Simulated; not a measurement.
Band-structure calculation of Ni

System: Ni (Pm-3m, 1 atom in the cell).
Method: DFT, PBEsol, PAW with the program's default frozen-core files, scalar-relativistic, spin-polarised.

It belongs to a series of runs on one base structure; here: functional pbesol, PAW files. Figures and captions count atoms from 1; the log counts them from 0 in places.

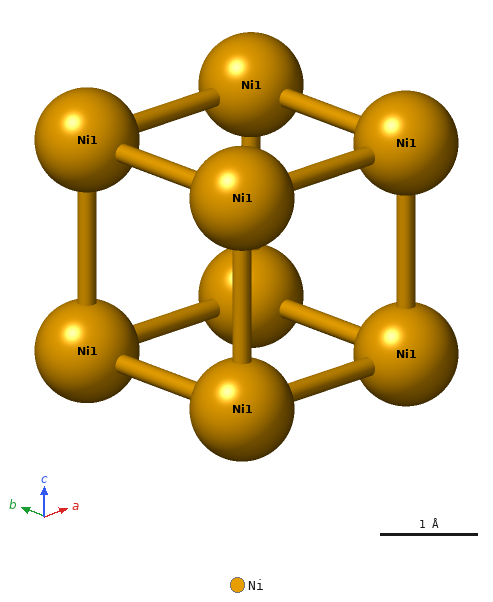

Figure 1. The structure as given in the input (ball-and-stick view of the cell of the calculation, seen at an oblique angle; atoms are numbered from 1 in the order of the input). Near neighbours in the crystal (not all of them lie inside the picture): Ni has 6 Ni at 2.33 Å.

## The input
```yaml
crystal:
  lattice:
    - [2.3292659376, 0.0, 0.0]
    - [0.0, 2.3292659376, 0.0]
    - [0.0, 0.0, 2.3292659376]
  atoms:
    - { symbol: Ni, position: [0.0, 0.0, 0.0], spin: 1.5 }
magnetization:
  spin_polarized: true
kpoints:
  mp_grid: { grid: [16, 16, 16] }
  band_path:
    path:
      - [0.0, 0.0, 0.0]
      - [0.0, 0.5, 0.0]
      - [0.5, 0.5, 0.0]
      - [0.0, 0.0, 0.0]
      - [0.5, 0.5, 0.5]
      - [0.0, 0.5, 0.0]
      - [0.5, 0.5, 0.5]
      - [0.5, 0.5, 0.0]
    npoints: 5
scf:
  occupations: { method: fermi_dirac, width: 0.05 }
hamiltonian:
  xc: pbesol
  pseudopotentials: { kind: paw }
output:
  forces: true
  stress: true
  eigenvalues: true
  efg: { contact_densities: true }
  write_density: true
  write_potential: true
  elf: true
  volumetric_format: npy
```

Hardware: 1 thread of an x86-64 CPU, shared host.

Launched with:
```bash
dft run input.yaml --threads 1 --pin off --max-ram 3072MiB --backend cpu --events-out ev --progress --plain --runs-dir out
```

## The program's output
```
Engine: dft, x86_64-unknown-linux-gnu
Pseudopotentials: kind: paw
Pseudopotential: Ni, paw, valence charge 18, recommended cutoff 420 eV (normal), Ni.paw
Functional definition: PBEsol
  exchange = pbesol_x
  correlation = pbesol_c
Crystal: 1 atoms, lattice volume = 12.637 Å³
Basis set: ecut = 420 eV, 251 PW (Γ), exchange–correlation on 32×32×32 points (8 copies of the dense FFT grid, shifted against one another)
Bands: 14, of which v1, the nominal top of the filled ones, is band 9 counted from 1 (8 counted from 0)
Symmetry: 48 space group operations
Space group: Pm-3m (ITA 221), of the structure as read, at distance tolerance 2.3e-5 Å
Magnetic group: BNS 221.92 (UNI 1594), of the structure as read, at distance tolerance 2.3e-5 Å
k-points: 165 of 4096
Non-local potential: Ni, projectors of the file, l = 0: 3, l = 1: 2, l = 2: 3, l = 3: 1
PAW form: soft (Blöchl's): semilocal exchange-correlation on the pseudo side does not see the compensation charge
PAW frozen core: Ni, regenerated for the run's functional, and the local potential with it (the file was generated under x = pbe(κ = 0.804, μ = 0.2195149727645171), c = pbe(β = 0.06672455060314922))
PAW one-centre angular grid: Ni, 590 points (default); XC on 64 Gauss nodes
Initial density: superposition of atomic densities (chi_scale 0.1, normalization cell)
Starting moments: Σ|m| = 1.5 μB on 1 of 1 site
Initial wavefunctions: pseudopotential atomic-orbital guess
Functional: x = pbesol(κ = 0.804, μ = 0.12345679012345678), c = pbesol(β = 0.046)
iter 1 solved again at ethr=1.83e-3 eV; its pass at ethr=3.10e-3 eV (dr2=3.29e-1 eV) is discarded
SCF iter   1: F=—  HF=-5803.314171 eV  |F-HF|=—  |Δ(HF+E_count)|=         —  Δρ=7.99e-2 (↑7.99e-2 ↓2.38e-2)  dr2=3.33e-1  dr2_m=2.71e-1  M=1.015 μB ∫|m|=1.037 μB  β_m=0.30  ethr=1.83e-3  ⟨swp⟩=1.0  Hψ=31037  notcnv=0
Mixer restart at iter 1: flushing history
preconditioner: auto → none  [metal: Δε(μ)=0.012 eV  Ē_g=14.839 eV  σ=0.050 eV  W_gap=0.06  n_scr=6 (ndim 8)  ℏωp=33.0 eV  f_vac=0.000  D(μ)=2.46/eV (n_scr^D=32)  sad-step TF]
SCF iter   2: F=—  HF=-5803.329560 eV  |F-HF|=—  |Δ(HF+E_count)|=   1.54e-2  Δρ=5.24e-2 (↑2.96e-2 ↓5.24e-2)  dr2=4.17e-2  dr2_m=1.88e-1  M=0.961 μB ∫|m|=0.982 μB  β_m=0.39  ethr=1.83e-3  ⟨swp⟩=2.6  Hψ=7618  notcnv=0
SCF iter   3: F=—  HF=-5803.724789 eV  |F-HF|=—  |Δ(HF+E_count)|=         —  Δρ=4.34e-2 (↑3.04e-2 ↓4.34e-2)  dr2=1.57e-2  dr2_m=1.56e-1  M=0.878 μB ∫|m|=0.903 μB  β_m=0.39  ethr=2.32e-4  ⟨swp⟩=2.6  Hψ=9790  notcnv=0  defer=9
Mixer restart at iter 3: flushing history
SCF iter   4: F=—  HF=-5803.944645 eV  |F-HF|=—  |Δ(HF+E_count)|=   2.20e-1  Δρ=4.42e-2 (↑2.95e-2 ↓4.42e-2)  dr2=2.13e-2  dr2_m=1.55e-1  M=0.774 μB ∫|m|=0.808 μB  β_m=0.69  ethr=8.74e-5  ⟨swp⟩=2.4  Hψ=8407  notcnv=0  defer=62
SCF iter   5: F=-5804.114237 eV  HF=-5803.992176 eV  |F-HF|=1.22e-1  |Δ(HF+E_count)|=   4.75e-2  Δρ=3.39e-2 (↑3.39e-2 ↓2.04e-2)  dr2=1.64e-2  dr2_m=8.39e-2  M=0.752 μB ∫|m|=0.783 μB  β_m=0.20  ethr=8.74e-5  ⟨swp⟩=2.1  Hψ=8022  notcnv=0  defer=90
SCF iter   6: F=-5804.177530 eV  HF=-5804.130485 eV  |F-HF|=4.70e-2  |Δ(HF+E_count)|=   1.38e-1  Δρ=1.24e-2 (↑1.24e-2 ↓1.04e-2)  dr2=5.78e-4  dr2_m=1.49e-2  M=0.686 μB ∫|m|=0.716 μB  β_m=0.42  ethr=8.74e-5  ⟨swp⟩=2.2  Hψ=7500  notcnv=0  defer=103
SCF iter   7: F=-5804.192139 eV  HF=-5804.191565 eV  |F-HF|=5.74e-4  |Δ(HF+E_count)|=   6.11e-2  Δρ=1.17e-3 (↑3.37e-4 ↓1.17e-3)  dr2=5.14e-5  dr2_m=6.29e-5  M=0.590 μB ∫|m|=0.624 μB  β_m=0.54  ethr=3.21e-6  ⟨swp⟩=2.3  Hψ=9441  notcnv=0  defer=122
SCF iter   8: F=-5804.192215 eV  HF=-5804.192063 eV  |F-HF|=1.52e-4  |Δ(HF+E_count)|=   4.98e-4  Δρ=9.63e-4 (↑2.29e-4 ↓9.63e-4)  dr2=4.12e-5  dr2_m=4.07e-5  M=0.585 μB ∫|m|=0.618 μB  β_m=0.77  ethr=2.85e-7  ⟨swp⟩=2.5  Hψ=7040  notcnv=0  defer=122
SCF iter   9: F=-5804.192253 eV  HF=-5804.192253 eV  |F-HF|=6.51e-7  |Δ(HF+E_count)|=   1.89e-4  Δρ=2.36e-4 (↑1.03e-4 ↓2.36e-4)  dr2=1.80e-6  dr2_m=3.12e-6  M=0.579 μB ∫|m|=0.611 μB  β_m=0.88  ethr=2.29e-7  ⟨swp⟩=2.1  Hψ=6908  notcnv=0  defer=122
SCF iter  10: F=-5804.192254 eV  HF=-5804.192254 eV  |F-HF|=6.63e-7  |Δ(HF+E_count)|=   1.68e-6  Δρ=9.46e-5 (↑1.72e-5 ↓9.46e-5)  dr2=9.30e-7  dr2_m=1.92e-7  M=0.580 μB ∫|m|=0.612 μB  β_m=0.91  ethr=1.00e-8  ⟨swp⟩=2.2  Hψ=6664  notcnv=0  defer=122
SCF iter  11: F=-5804.192254 eV  HF=-5804.192254 eV  |F-HF|=5.31e-8  |Δ(HF+E_count)|=   1.09e-7  Δρ=1.86e-5 (↑1.24e-5 ↓1.86e-5)  dr2=7.36e-8  dr2_m=1.58e-9  M=0.580 μB ∫|m|=0.612 μB  β_m=0.96  ethr=5.17e-9  ⟨swp⟩=1.5  Hψ=5238  notcnv=0  defer=122
SCF iter  12: F=-5804.192254 eV  HF=-5804.192254 eV  |F-HF|=6.09e-8  |Δ(HF+E_count)|=   1.73e-9  Δρ=2.18e-5 (↑9.61e-6 ↓2.18e-5)  dr2=7.57e-8  dr2_m=5.00e-9  M=0.580 μB ∫|m|=0.612 μB  β_m=0.98  ethr=4.09e-10  ⟨swp⟩=6.9  Hψ=24335  notcnv=0
SCF iter  13: F=-5804.192254 eV  HF=-5804.192254 eV  |F-HF|=1.42e-9  |Δ(HF+E_count)|=   1.17e-8  Δρ=3.81e-6 (↑1.20e-6 ↓3.81e-6)  dr2=1.94e-9  dr2_m=2.28e-10  M=0.580 μB ∫|m|=0.612 μB  ethr=4.09e-10  ⟨swp⟩=6.2  Hψ=21175  notcnv=0
SCF 1 converged in 13 iterations: F = -5804.192254 eV  dr2 = 1.94e-9
  greatest PAW one-centre occupation: 1.001 electrons in one spin orbital (limit 2), on the Ni atom at site 0 (counted from 0), in its partial waves of l = 1
```

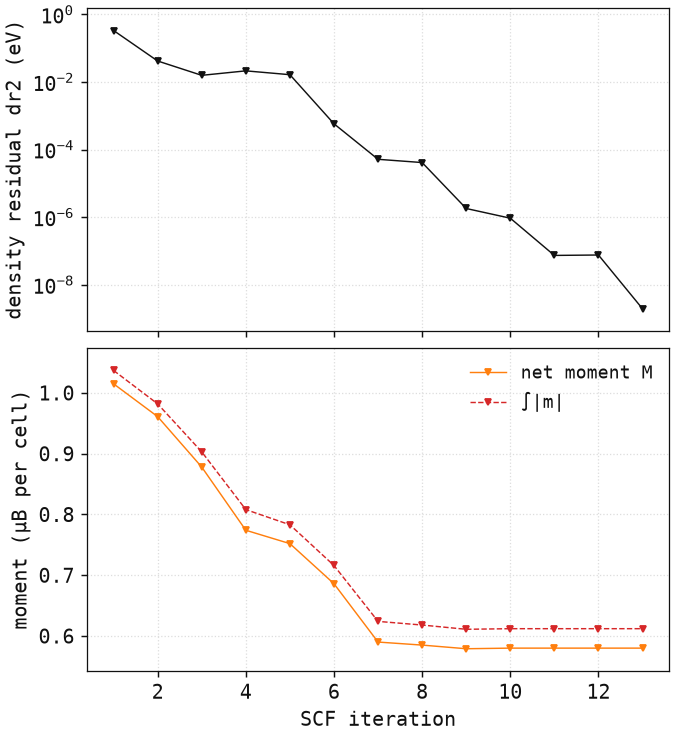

Figure 2. Convergence of the self-consistent field: density residual dr2 and magnetic moment against the SCF iteration. The residual falls almost steadily, with no more than small rises. The net moment goes from 1.0 to 0.6 μB per cell.

```
at 1 of the mixer's solves, the last at iteration 4, it left a direction of its history that read negative out of its fit and stepped the other way along it
the search or the solves at the SCF's close seem to have found levels that the self-consistency loop had missed (the run counts 1). By its estimate they hold under 1e-12 electrons; where the run keeps them, the occupations were computed again with them
NSCF: frozen V_eff on 36 k-points
SCF converged after 13 iterations
Magnetization: 0.5801 μB (9.2901 up, 8.7099 down)
Absolute magnetization: 0.6119 μB (∫|ρ↑−ρ↓|, with the PAW one-centre terms)
Spin contamination: 0.0030 ħ² per cell (⟨S²⟩ above its minimum at these occupations)
Per-site moments (μB) at R_I (Å): [(0.5931211521599458, 0.9608221992599999)]
Free energy (F): -5804.192254 eV
Harris-Foulkes:  -5804.192254 eV  (|F-HF|=1.42e-9)
Internal energy: -5804.176222 eV  (E = F + TS)
E sigma→0 (E₀):  -5804.184238 eV
Entropy (-TS):   -0.016032 eV (-16.032 meV/atom)
Fermi energy:    14.808014 eV
--- Per-component energies (eV) ---
  E_band       = -338.586455
  E_kinetic    = 282.326318
  E_local      = -3783.454024  (includes V_loc(G=0)·N_el)
  E_nonlocal   = 639.676258
  E_hartree    = 1579.266692
  E_xc         = -83.277146
  E_vxc        = -107.738303  (∫ρ·V_xc dr)
  E_paw        = -1597.379780  (= ΣΔE_a)
  E_vpaw       = -527.927125  (= ΣTr[D̂ρ^β])
  E_aug_tail   = 0.000561  (compensation charges beyond the density's cutoff)
  E_ewald      = -2841.532390
  E_core_change = 0.197289  (= ΣΔE_core)
  E_smearing   = -0.016032  (= −TS)
  E_closure    = -0.000000  (closes the sum)
  Σ components = -5804.192254   (vs F -5804.192254, Δ=0.00e0)
--- Forces (eV/Å), atoms counted from 1 ---
  atom   1  Ni     0.00000000     0.00000000     0.00000000
  max |Σ_I F_I| component: 1.49e-32 eV/Å
--- Stress (GPa, compression-positive) ---
       -7.614355       0.000000       0.000000
        0.000000      -7.614355       0.000000
        0.000000       0.000000      -7.614355
  P = ⅓ Tr σ = -7.6144 GPa (-76.144 kbar)
--- PAW observables at the nuclei: V_zz in 10²¹ V/m², potentials from the cell's mean, atoms counted from 1 ---
  atom   1  Ni V_zz =    +0.000000   η = 0.0000   by run symmetry: forbidden
            electrostatic potential = -3572.574230 V   contact ρ = 130132.025798 e/Å³   contact ρ_s (e/Å³): all electrons -0.729965, valence +0.972623
--- Band table (eV; the first three rows and the last of 330) ---
  k-point 0 ↑: bands = ["-88.2608", "-48.6678", "-48.6678", "-48.6678", "6.7093", "11.1636", "11.1636", "14.4130", "14.4130", "14.4130", "34.0665", "34.0665", "34.0665", "37.6736"]
  k-point 1 ↑: bands = ["-88.2598", "-48.6769", "-48.6671", "-48.6671", "6.8247", "11.1792", "11.2150", "14.3701", "14.3701", "14.4164", "32.4851", "34.2213", "34.2213", "37.7036"]
  k-point 2 ↑: bands = ["-88.2569", "-48.7028", "-48.6650", "-48.6650", "7.1650", "11.2241", "11.3656", "14.2500", "14.2500", "14.4262", "29.8857", "34.6776", "34.6776", "37.7940"]
  k-point 164 ↓: bands = ["-87.4663", "-48.1593", "-48.1593", "-48.1593", "12.0366", "12.0366", "12.0366", "15.8246", "15.8246", "26.5032", "26.5032", "26.5032", "28.4834", "31.8244"]
```

## File v_z.tsv
```
# z_ang	v_es[eV]	v_tot_up[eV]	v_tot_dn[eV]
# format = dft-planar-average/11
# xc	pbesol
# density_cutoff_ev	1680
# datasets	Ni=:simpson_from_first_knot:soft:shift=-1124341
# lattice	2.329265938	0.000000000	0.000000000
# lattice	0.000000000	2.329265938	0.000000000
# lattice	0.000000000	0.000000000	2.329265938
# sites	1
# site	28	0.000000000	0.000000000	0.000000000
0.000000	-5.573175e0	-2.014748e1	-2.009349e1
0.145579	-4.553280e0	-1.892170e1	-1.885728e1
0.291158	-1.672172e0	-1.545485e1	-1.536878e1
0.436737	2.599934e0	-1.030815e1	-1.021086e1
0.582316	7.479198e0	-4.375230e0	-4.295486e0
0.727896	1.193743e1	1.137034e0	1.167780e0
0.873475	1.500113e1	5.013275e0	4.975035e0
1.019054	1.642255e1	6.824912e0	6.717161e0
1.164633	1.679804e1	7.273178e0	7.133458e0
1.310212	1.642255e1	6.824912e0	6.717161e0
1.455791	1.500113e1	5.013275e0	4.975035e0
1.601370	1.193743e1	1.137034e0	1.167780e0
1.746949	7.479198e0	-4.375230e0	-4.295486e0
1.892529	2.599934e0	-1.030815e1	-1.021086e1
2.038108	-1.672172e0	-1.545485e1	-1.536878e1
2.183687	-4.553280e0	-1.892170e1	-1.885728e1
```

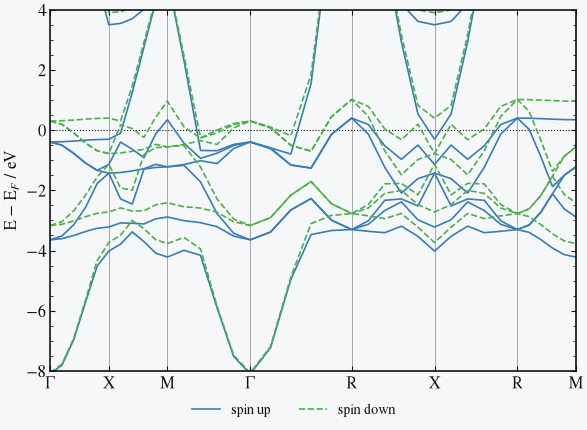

Figure 3. Band structure along Γ–X–M–Γ–R–X–R–M, with energies from the Fermi level. Bands cross the Fermi level: a metal at this level of theory.

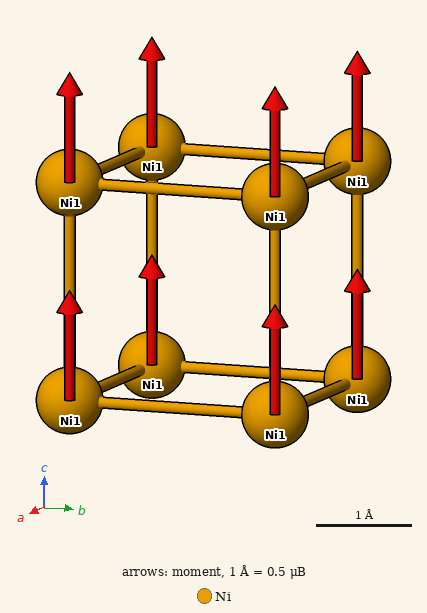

Figure 4. Magnetic moments of the sites as red arrows (ball-and-stick view of the cell of the calculation, seen slightly off an axis; atoms are numbered from 1 in the order of the input); small moments hardly show. The run is collinear, so the axis drawn is arbitrary. Site moments: Ni1 (0.59 μB). They are counted near the atoms and needn't add up to the moment of the cell.

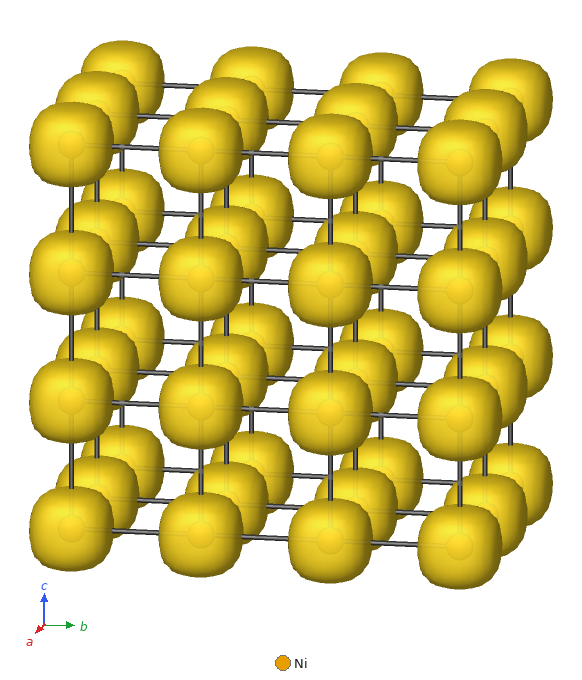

Figure 5. Isosurface of the magnetisation density (up minus down) at +0.04 e/Å³ (yellow), seen slightly off an axis. Sticks mark near contacts. The outline is the cell set on symmetry axes. The cell of the calculation (1 atoms) carries 0.6 μB net. The fields are those of the smooth PAW valence density.

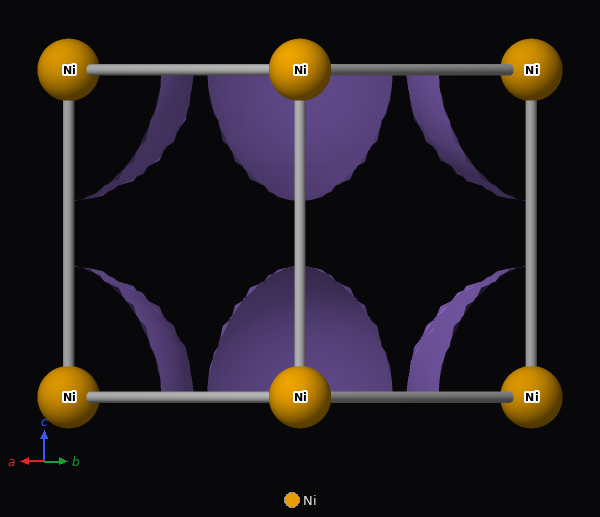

Figure 6. Isosurface of the valence pseudo-density at 0.6 e/Å³ (purple), seen along [110]. Sticks mark near contacts. The outline is the cell set on symmetry axes. At this value the density breaks into separate islands; it holds about 85 % of the electrons treated as valence (semicore included). It is pinched off along the Ni–Ni (2.33 Å) contacts. On the grid the lowest density along these lines, outside the cores, is 0.38 e/Å³ (Ni–Ni, 2.33 Å).

## Results in brief

```json
{"quantity": "outcome", "value": "converged"}
{"quantity": "space group (tolerance 0.01 Å)", "value": "Pm-3m (221)"}
{"quantity": "electrons treated", "value": "18"}
{"quantity": "free energy", "value": "−5804.1923 eV"}
{"quantity": "Fermi energy", "value": "14.808 eV"}
{"quantity": "net moment of the cell", "value": "0.58 μB"}
{"quantity": "integrated absolute moment", "value": "0.61 μB"}
{"quantity": "pressure", "value": "−7.61 GPa"}
{"quantity": "field gradient V_zz (10²¹ V/m²)", "value": "zero at all sites"}
{"quantity": "electronic character", "value": "metal"}
{"quantity": "largest force (length of the vector)", "value": "under 0.001 eV/Å"}
{"quantity": "wall time", "value": "6 s"}
{"quantity": "peak memory", "value": "0.49 GiB"}
```

## Remarks

The cell is under a tension of 7.6 GPa at this level, so it is not at its volume of zero pressure.
